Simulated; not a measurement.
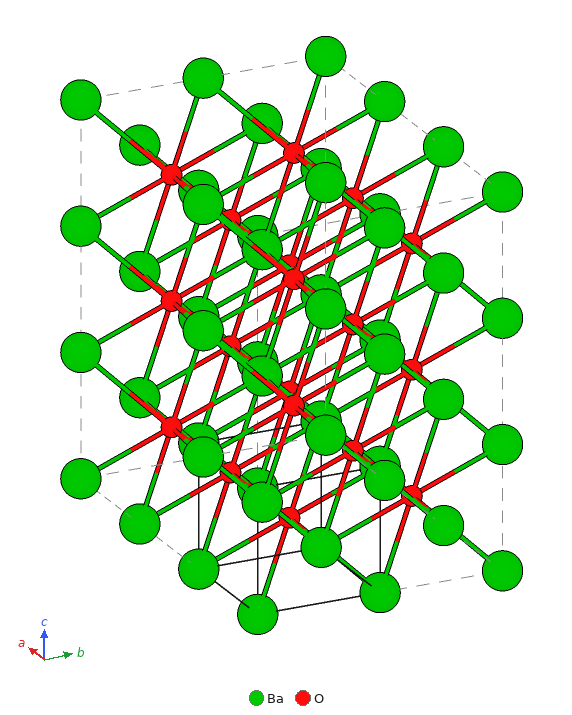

Drawn in the ball-and-stick manner and seen from a general direction. Shown are 3×2×3 repeats of the simulation cell, one of them outlined in solid lines.

Input for the calculation:
```yaml
crystal:
  lattice:
    - [3.318907705, 0.0, 0.0]
    - [0.0, 3.318907705, 0.0]
    - [0.0, 0.0, 3.318907705]
  atoms:
    - { symbol: Ba, position: [0.0, 0.0, 0.0] }
    - { symbol: O, position: [0.5, 0.5, 0.5] }
kpoints:
  mp_grid: { grid: [6, 6, 6] }
hamiltonian:
  xc: pbe
scf:
  occupations: { method: fixed }
gw:
  n_empty_bands: 83
  ecut_chi: 100
  qp_bands: [v2, c2]
  qp_kpoints: band_edges
  screening: { model: contour_deformation }
```

The calculation used G0W0 on PBE, plane waves, PAW, with plane-wave cutoff 420 eV, 6×6×6 k-mesh, no spin polarisation.

### How large a gap does the method give, if there is one?

A semiconductor with a GW gap of 2.83 eV on the k-mesh; by the Kohn–Sham levels that the GW step starts from, with a gap of 1.86 eV, direct.

Starting structure: a structure type filled with these elements by a generator (whether the compound takes this form wasn't checked). Earlier steps of the study, as a rule a relaxation of our own, may have changed the cell and positions, so they can lie some per cent off the listed ones. It was run through an electronic-structure code as a DFT input.

The run behind this (2 atoms in its input) took 17 s of wall time on one NVIDIA H100 GPU, with 2 threads of AMD EPYC 7R13 (Zen 3). The host was shared with other jobs. The program was a development build.
